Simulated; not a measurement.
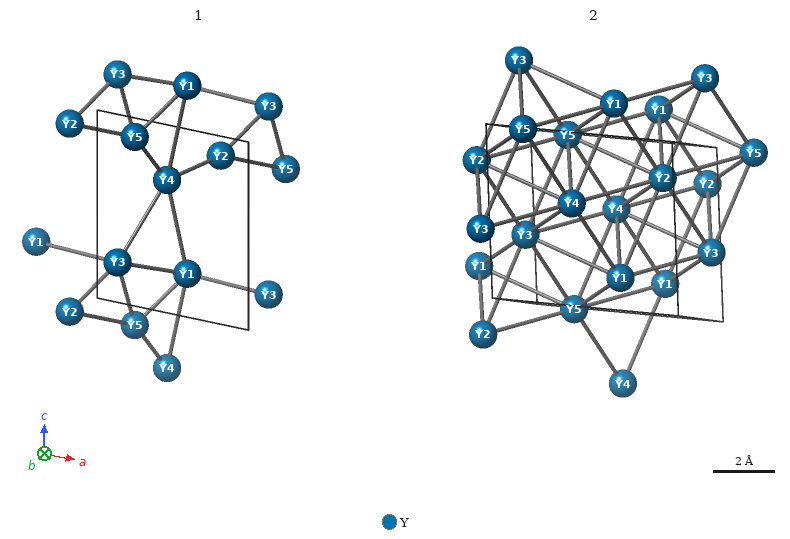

Two geometries of crystalline Y (built on the random type) (coarse preliminary run), drawn at one scale. One is the start of a relaxation, the other its converged end. A ball-and-stick model of the cell of the calculation, reduced to other axes, seen along the b axis. Lengths and directions refer to the drawn axes.

Level of theory: DFT PBE, scalar-relativistic, plane waves, PAW. Set-up: plane-wave cutoff 420 eV; k-point mesh 4 × 4 × 4; occupations gaussian; smearing width 0.1 eV; no spin polarisation; cell and atoms relaxed; force threshold 0.04 eV/Å; at most 70 steps.

Q: Which of the two is the end point?

A: Structure 2 is the relaxed one. Case: random cell without symmetry. The atom that moves furthest relative to the cell is Y3 (1.71 Å along [−1 −1 2]). The volume changes by −18.1 %, with a 5.109 → 6.192 Å (+21.2 %), b 6.435 → 5.062 Å (−21.3 %), c 6.822 → 6.199 Å (−9.1 %), α 114.9° → 114.1°, β 98.1° → 99.6°, γ 96.2° → 66.0°. Near-neighbour distances that change, for instance: Y1–Y5 7.173 → 3.581 Å, Y1–Y3 2.715 → 6.195 Å, Y3–Y4 6.919 → 3.581 Å, Y2–Y3 6.225 → 3.579 Å. New near contacts form: Y1–Y3 (another periodic image) (5.26 → 3.57 Å), Y1–Y3 (another periodic image) (5.54 → 3.58 Å), Y1–Y4 (6.18 → 3.58 Å), Y1–Y5 (7.17 → 3.58 Å). Near contacts open: Y1–Y3 (2.71 → 6.19 Å). Among the angles between lasting bonds that change: Y1–Y5–Y2 103.9° → 180.0°, Y4–Y1–Y5 122.7° → 60.0°, Y4–Y3–Y5 118.7° → 60.0°. The space group (tolerance 0.01 Å) goes from P1 (No. 1) to Fm-3m (No. 225). Over 17 accepted moves (19 points after the start) the energy falls by 2200 meV per atom. Largest force component: 4.8 eV/Å at the start, 0.0013 eV/Å at the end. The pressure goes from 7.79 to 0.01 GPa. At 2 points the geometry stayed and the basis and grid were re-selected for the new cell (energy shift of 10.6 meV per atom at most each time). The run took about 2.5 core-minutes on a shared host.
